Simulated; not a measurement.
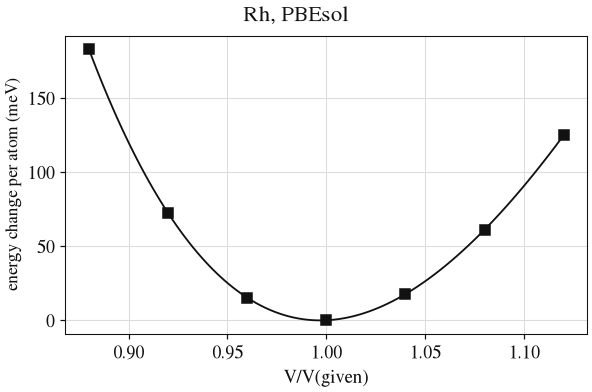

The figure shows the energy change per atom against V/V(given) for Rh, space group Pm-3m (No. 221).

Structure:
```yaml
crystal:
  lattice:
    - [2.50080, 0.00000, 0.00000]
    - [0.00000, 2.50080, 0.00000]
    - [0.00000, 0.00000, 2.50080]
  atoms:
    - { symbol: Rh, position: [0.00000, 0.00000, 0.00000] }
```

Computed with an electronic-structure code: plane-wave DFT, scalar-relativistic PAW made under PBE with cores redone for the functional, no dispersion; the given relaxed cell is scaled uniformly, energy at zero smearing counts from the unscaled cell, pressure at the given Fermi-Dirac smearing is positive in compression. Level: PBEsol, no spin polarisation.

- wave cutoff: 420 eV
- smearing width: 0.1 eV
- k mesh: 14×14×14

V(given) is 15.64 Å³/atom.

From this curve and the settings, what does the calculation give for the pressure at the same points?

The pressure falls from 36.70 GPa at V/V(given) 0.88 to −18.05 GPa at 1.12, and changes sign near 1.00.

```json
{"V/V(given)": "0.88", "pressure (GPa)": "36.70"}
{"V/V(given)": "0.92", "pressure (GPa)": "21.35"}
{"V/V(given)": "0.96", "pressure (GPa)": "9.28"}
{"V/V(given)": "1.00", "pressure (GPa)": "-0.22"}
{"V/V(given)": "1.04", "pressure (GPa)": "-7.67"}
{"V/V(given)": "1.08", "pressure (GPa)": "-13.51"}
{"V/V(given)": "1.12", "pressure (GPa)": "-18.05"}
```

Time and hardware: 7 timed runs behind this (PBEsol equation of state) needed 0.7 to 1.2 s of wall time each (median 0.84 s), on 2 threads of Arm Neoverse V2. Launch command: `dft run input.yaml --threads 2 --pin off --max-ram 5120MiB --backend cpu --events-out ev --progress --plain --runs-dir out`. The hosts were shared, so the times are rough. The program was a development build.
